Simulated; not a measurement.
```
V
1.0
     5.26263    0.00000    0.00000
     0.00000    5.26263    0.00000
     0.00000    0.00000    5.26263
V
8
Cartesian
  3.9470 1.3157 1.3157
  1.3157 3.9470 1.3157
  1.3157 1.3157 3.9470
  3.9470 3.9470 3.9470
  2.6313 0.0000 0.0000
  0.0000 2.6313 0.0000
  0.0000 0.0000 2.6313
  2.6313 2.6313 2.6313
```

Space group Fd-3m; set up as V, diamond; a generated structure, not necessarily the stable one; changed on purpose from its base cell (volume × 0.92); computed pressure about 5 GPa in this cell; computed without spin polarisation.

These are results of DFT, BLYP, plane waves (420 eV) with PAW, scalar-relativistic, not measurements.

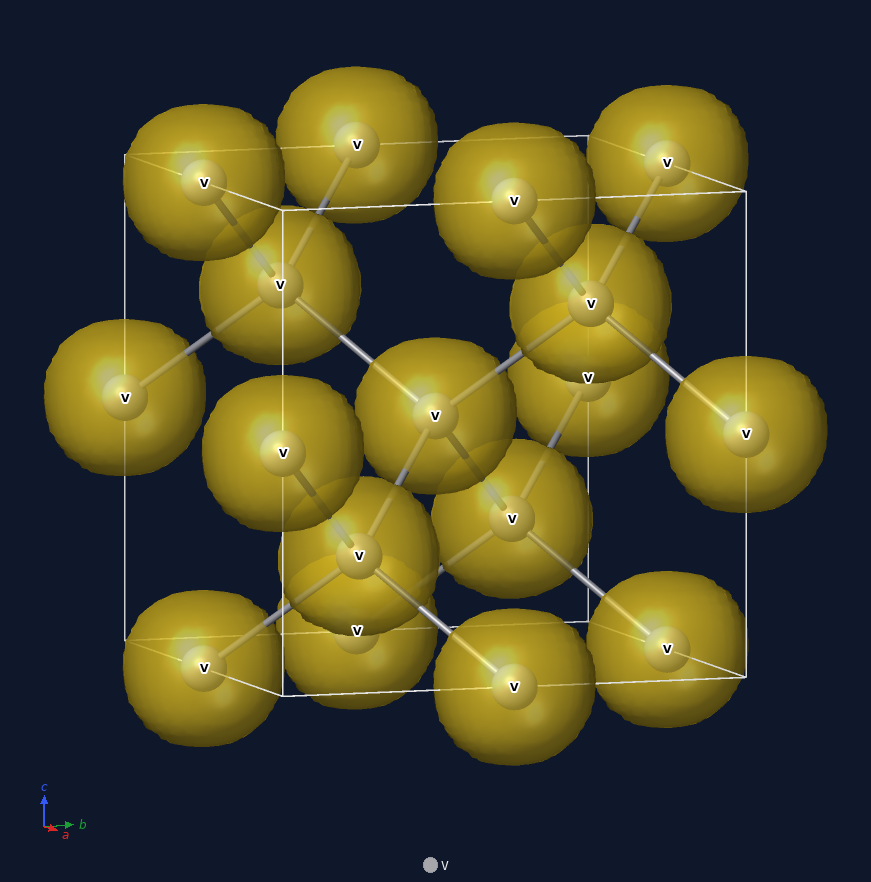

V. Isosurface of the valence charge density (pseudo) at 0.8 e/Å³ (yellow), seen slightly off an axis. Sticks mark near contacts.

In a PAW calculation such maps are meaningful between the atoms, not at the nuclei.

Which contacts does the surface bridge?

At this value the density breaks into separate islands; it holds about 75 % of the electrons treated as valence (semicore included). It bridges none of the near contacts. It is pinched off along the shortest V–V (2.28 Å) contacts. On the grid the lowest density along these lines, outside the cores, is 0.5 e/Å³ (V–V, 2.28 Å).

Does the calculation give a band gap?

It has no gap at the Fermi level at this level of theory.

Timing: the BLYP equation of state behind this (2 atoms in its input) took 4.9 s (wall time) on 2 threads (processor not recorded). The program was a development build.
